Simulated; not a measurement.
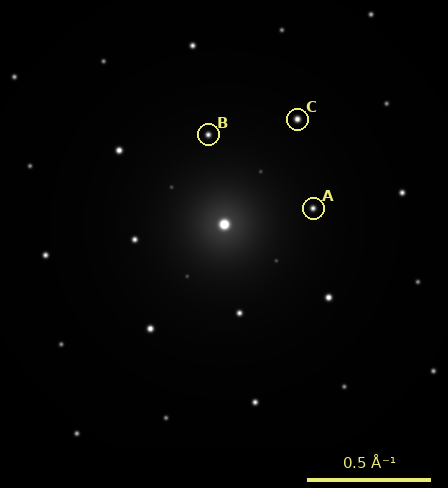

The pattern is a kinematic simulation for 200 kV electrons (no multiple scattering; isotropic B = 0.5 Å²). The zone axis points towards the electron source and the pattern is seen from the source side.

Crystal: Rb2SnF6, space group Fm-3m (No. 225), a = 7.66 Å. Structure: the end point of a relaxation (final pressure about 20 GPa) with the program, DFT, PAW plane waves, pbesol; the starting structure was generated, so it need not be a known form of this composition.

```cif
data_structure
_symmetry_space_group_name_H-M 'Fm-3m'
_symmetry_Int_Tables_number 225
_cell_length_a 7.6588
_cell_length_b 7.6588
_cell_length_c 7.6588
_cell_angle_alpha 90.000
_cell_angle_beta 90.000
_cell_angle_gamma 90.000
_cell_volume 449.24
loop_
_atom_site_label
_atom_site_type_symbol
_atom_site_symmetry_multiplicity
_atom_site_Wyckoff_symbol
_atom_site_fract_x
_atom_site_fract_y
_atom_site_fract_z
_atom_site_occupancy
Sn1 Sn 4 a 0.00000 0.00000 0.00000 1
F1 F 24 e 0.25438 0.00000 0.00000 1
Rb1 Rb 8 c 0.25000 0.75000 0.75000 1
```

Spot A is indexed -2 2 0 and spot B -2 -2 0.

### Give hkl for C.

C = A + B = -4 0 0 (d = 1.915 Å).

### Which zone axis is this?

The cross product of A and B is parallel to [001]; every spot obeys hu + kv + lw = 0.

### What are the spacings of A and B and the angle between them?

d(A) = 2.708 Å, d(B) = 2.708 Å, and the angle is 90.0°.

Timing: the run behind this (9 atoms in its input) needed 42 s on 2 threads of Arm Neoverse V2. The command was `dft run input.yaml --threads 2 --pin off --max-ram 3584MiB --backend cpu --events-out ev --progress --plain --runs-dir out`. The host was shared with other jobs. The program was a development build.
